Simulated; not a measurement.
Read the following structure.

```
Sm
1.0
     3.78904    0.00224   -0.00067
    -1.89258    3.31015    0.01519
    -0.00489    0.12439   27.97307
Sm
9
Direct
  0.66903 0.33872 0.11087
  0.33570 0.67206 0.44421
  0.00000 0.00000 0.00000
  0.00236 0.00539 0.77754
  0.99764 0.99461 0.22246
  0.66667 0.33333 0.33333
  0.66430 0.32794 0.55579
  0.33333 0.66667 0.66667
  0.33097 0.66128 0.88913
```

### Summarise the structure in words.

The element is samarium. Strictly the space group is C2/m (No. 12, within 0.01 Å). It is a distorted form of a rhombohedral (trigonal R) structure, space group R-3m (No. 166) within 0.25 Å: α-samarium (9R) type. The cell holds nine atoms. Sm is linked to twelve Sm at 3.78 to 3.82 Å. The bonds build a three-dimensional framework.

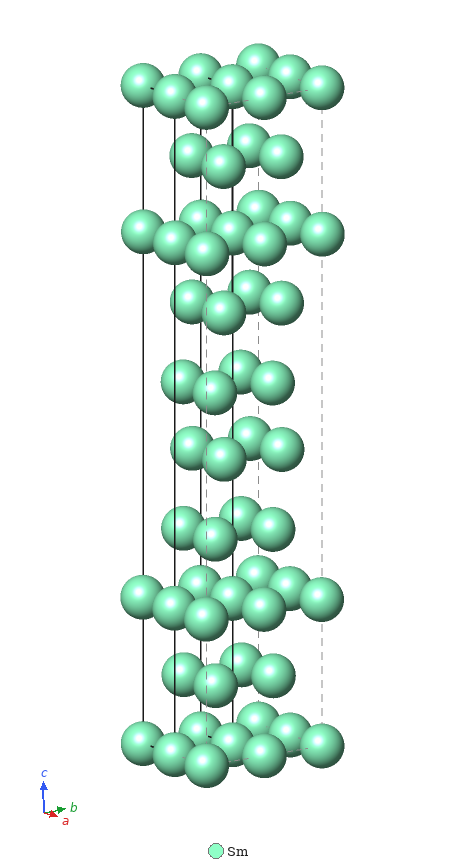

This spheres-only model is shown slightly off an axis. Shown are 2×2×1 repeats of the drawn cell (a repeat of the simulation cell), one of them outlined in solid lines.

The cell started as a structure type known for this element. It was relaxed at fixed volume with DFT PBE+U, scalar-relativistic, plane waves, PAW.

The PBE+U fixed-volume relaxation behind this (3 atoms in its input) took 4.1 min (wall time) on 4 threads of Intel Xeon 6975P-C (Granite Rapids). The command was `dft run input.yaml --threads 4 --pin off --max-ram 8192MiB --backend cpu --events-out ev --progress --plain --runs-dir out`. The host was shared, so the time is rough. The program was a development build.
